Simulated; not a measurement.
```yaml
crystal:
  lattice:
    - [4.37464, 0.00000, 0.00000]
    - [-2.18732, 3.78855, 0.00000]
    - [0.00000, 0.00000, 2.56101]
  atoms:
    - { symbol: Ti, position: [0.00000, 0.00000, 0.00000] }
    - { symbol: Si, position: [0.33333, 0.66667, 0.50000] }
    - { symbol: Si, position: [0.66667, 0.33333, 0.50000] }
```

Space group P6/mmm; a generated structure, not necessarily the stable one; computed pressure about −7 GPa in this cell.

The calculation used an electronic-structure code, Kohn-Sham DFT of a periodic cell, LDA, built-in PAW.

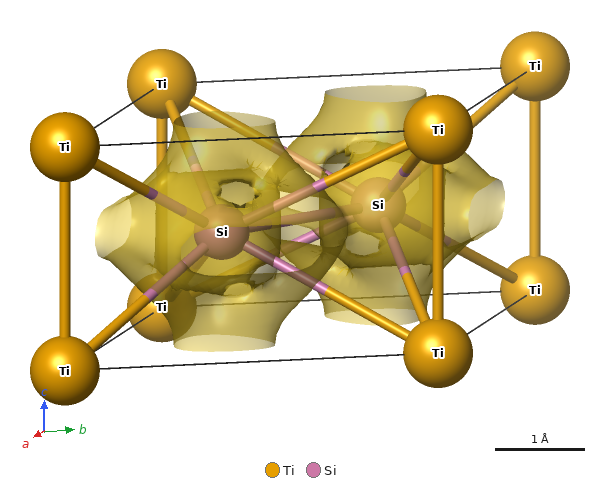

TiSi2. Isosurface of the electron localisation function at 0.6 (yellow), seen slightly off an axis. Core shells and regions of very low density are left out. Sticks mark near contacts.

In a PAW calculation such maps are meaningful between the atoms, not at the nuclei.

> What do the ELF domains correspond to?

The ELF exceeds this value in one network that runs through the whole crystal, counted in one cell of 3 atoms. Any copies at cell faces, edges or corners count once.

Values along some short contacts:
Si–Si (2.53 Å): the ELF peaks at about 0.70 between the atoms. Ti–Ti (2.56 Å): the ELF is about 0.30 at the midpoint: no shared electron pair shows on this line.

A run of the calculation behind this (3 atoms in its input) took 2.8 s of wall time on 2 threads of Arm Neoverse V2, with a peak memory of 0.35 GiB. The command was `dft run input.yaml --threads 2 --pin off --max-ram 5632MiB --backend cpu --events-out ev --progress --plain --runs-dir out`. The host was shared with other jobs. The program was a development build.
